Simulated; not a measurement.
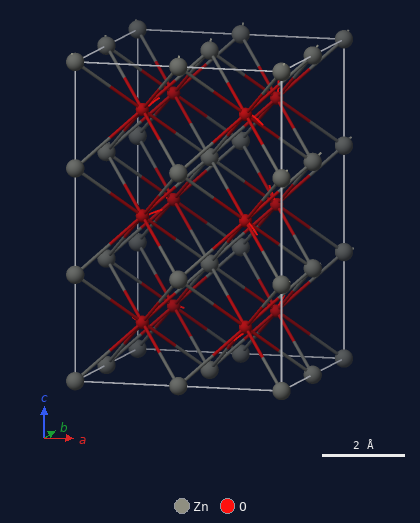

First-principles dynamics of a 24-atom cell of ZnO (built on the CsCl type), 60 fs long. Lines trace each atom's path, in the colour of its element; spheres stand at the starting positions. Seen slightly off an axis in the simulation cell.

Method: DFT, PBE, plane waves, PAW. Settings: plane-wave cutoff 420 eV; k-point mesh 4 × 4 × 2; Fermi-Dirac smearing 0.02 eV; Langevin thermostat and barostat (NPT); set temperature 100 K; time step 3 fs.

Input
```yaml
crystal:
  lattice:
    - [5.292341918, 0.0, 0.0]
    - [0.0, 5.292341918, 0.0]
    - [0.0, 0.0, 7.938512877]
  atoms:
    - { symbol: Zn, position: [0.0, 0.0, 0.0] }
    - { symbol: O, position: [0.25, 0.25, 0.1666666667] }
    - { symbol: Zn, position: [0.0, 0.0, 0.3333333333] }
    - { symbol: O, position: [0.25, 0.25, 0.5] }
    - { symbol: Zn, position: [0.0, 0.0, 0.6666666667] }
    - { symbol: O, position: [0.25, 0.25, 0.8333333333] }
    - { symbol: Zn, position: [0.0, 0.5, 0.0] }
    - { symbol: O, position: [0.25, 0.75, 0.1666666667] }
    - { symbol: Zn, position: [0.0, 0.5, 0.3333333333] }
    - { symbol: O, position: [0.25, 0.75, 0.5] }
    - { symbol: Zn, position: [0.0, 0.5, 0.6666666667] }
    - { symbol: O, position: [0.25, 0.75, 0.8333333333] }
    - { symbol: Zn, position: [0.5, 0.0, 0.0] }
    - { symbol: O, position: [0.75, 0.25, 0.1666666667] }
    - { symbol: Zn, position: [0.5, 0.0, 0.3333333333] }
    - { symbol: O, position: [0.75, 0.25, 0.5] }
    - { symbol: Zn, position: [0.5, 0.0, 0.6666666667] }
    - { symbol: O, position: [0.75, 0.25, 0.8333333333] }
    - { symbol: Zn, position: [0.5, 0.5, 0.0] }
    - { symbol: O, position: [0.75, 0.75, 0.1666666667] }
    - { symbol: Zn, position: [0.5, 0.5, 0.3333333333] }
    - { symbol: O, position: [0.75, 0.75, 0.5] }
    - { symbol: Zn, position: [0.5, 0.5, 0.6666666667] }
    - { symbol: O, position: [0.75, 0.75, 0.8333333333] }
kpoints:
  mp_grid: { grid: [4, 4, 2] }
hamiltonian:
  xc: pbe
scf:
  occupations: { method: fermi_dirac, width: 0.02 }
md:
  ensemble: npt_langevin
  temperature: 100
  timestep: 3.0
  n_steps: 20
  initial_velocities: maxwell_boltzmann
  seed: 437
```

Run as
```bash
dft run input.yaml --threads 4 --pin off --max-ram 3686MiB --backend cpu --events-out ev --progress --plain --runs-dir out
```

### Describe the motion.

Root-mean-square distances from the starting positions over the second half, with the common drift of all atoms taken out: O 0.29 Å, Zn 0.06 Å. The run lasts only 60 fs, too short to tell vibration from diffusion. Over the second half the temperature averages 545 K (spread ±237 K). That is above the set 100 K, because the structure releases potential energy faster than the thermostat removes it. The temperature is still climbing (102 K in the second quarter, 776 K in the last), so the run isn't equilibrated. The potential energy still changes at the end, so equilibrium isn't shown. The potential energy in the second half lies on average 90.3 meV per atom below the first frame. The mean pressure there is 3.5 GPa. The volume ends +9.0 % from the start. The conserved quantity stays between −0.4 and 0.15 meV per atom of its start. A straight-line fit has a slope that amounts to −0.31 meV per atom over 60 fs (0.7 % of the mean kinetic energy), its mean offset in the second half is under 0.1 %, and the ripple about the line is 0.4 % of the kinetic energy's fluctuation. With a drift under 2 % and a ripple under 7 %, the integration is accurate.

The run took 6.8 min on 4 threads of Arm Neoverse V1, on a shared host, peak memory 1.4 GiB.
